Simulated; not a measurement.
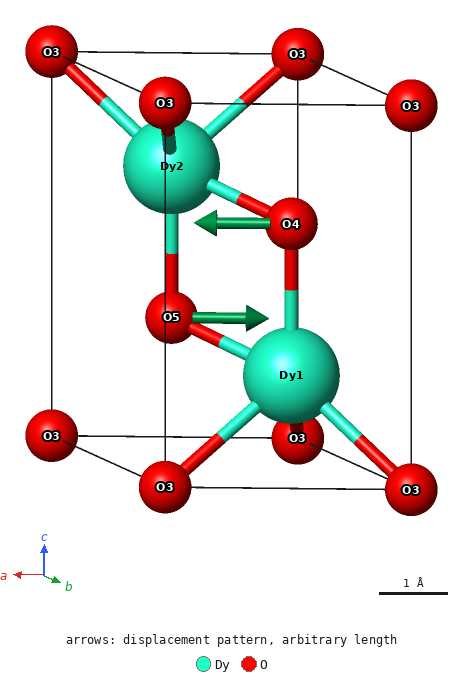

One vibrational mode of solid Dy2O3 (a generated structure) at the zone centre. The green arrows give the relative displacements of the atoms. A ball-and-stick model of the cell of the calculation, seen from a free direction.

All numbers below come from DFT PBE, scalar-relativistic, plane waves, PAW; 4f electrons in the core of a trivalent norm-conserving potential.

Input file:
```yaml
crystal:
  lattice:
    - [3.6656067668, 0.0, 0.0]
    - [-1.8328033834, 3.1745085803, 0.0]
    - [0.0, 0.0, 5.8786061765]
  atoms:
    - { symbol: Dy, position: [0.3333333333, 0.6666666667, 0.2507150304] }
    - { symbol: Dy, position: [0.6666666667, 0.3333333333, 0.7492849696] }
    - { symbol: O, position: [0.0, 0.0, 0.0] }
    - { symbol: O, position: [0.3333333333, 0.6666666667, 0.6454066167] }
    - { symbol: O, position: [0.6666666667, 0.3333333333, 0.3545933833] }
basis:
  ecutwfc: 630
kpoints:
  mp_grid: { grid: [6, 6, 4] }
hamiltonian:
  xc: pbe
  pseudopotentials:
    kind: paw
    paw: { Dy: "pseudopotentials/pbe/nc/lanthanide_3plus/Dy.nc.paw" }
scf:
  occupations: { method: fixed }
output:
  eigenvalues: true
phonons:
  method: dfpt
  dielectric: true
  rigid_motions: translations
  eigenvectors: true
  qmesh: [2, 2, 1]
  temperatures: { t_max: 1000, t_step: 100 }
  qpath:
    path:
      - [[0.0, 0.0, 0.0], [0.5, 0.0, 0.0], [0.33333333, 0.33333333, 0.0], [0.0, 0.0, 0.0], [0.0, 0.0, 0.5], [0.5, 0.0, 0.5], [0.33333333, 0.33333333, 0.5], [0.0, 0.0, 0.5]]
      - [[0.5, 0.0, 0.5], [0.5, 0.0, 0.0]]
      - [[0.33333333, 0.33333333, 0.5], [0.33333333, 0.33333333, 0.0]]
    npoints: 8
```

Launched with:
```bash
dft run input.yaml --threads 1 --pin off --max-ram 2560MiB --backend cpu --events-out ev --progress --plain --runs-dir out
```

Frequencies are those without the non-analytic (LO–TO) term.

**Describe the mode and give its frequency.**

This is the E_g mode (doubly degenerate; one member of the set is drawn) at 485 cm⁻¹, the highest optical level, Raman-active by symmetry. The O (1a) atoms stay at rest; the Dy atoms hardly move; atoms of one kind move against one another, with no net shift of their sublattice; it stretches short Dy–O bonds (2.20 Å); the kinetic energy is shared as O 98 %, Dy 2 %.

Time and hardware: the PBE phonon run behind this needed 12 min on one thread of AMD EPYC (Zen 3), with a peak memory of 0.96 GiB. The host was shared with other jobs. The program was a development build.
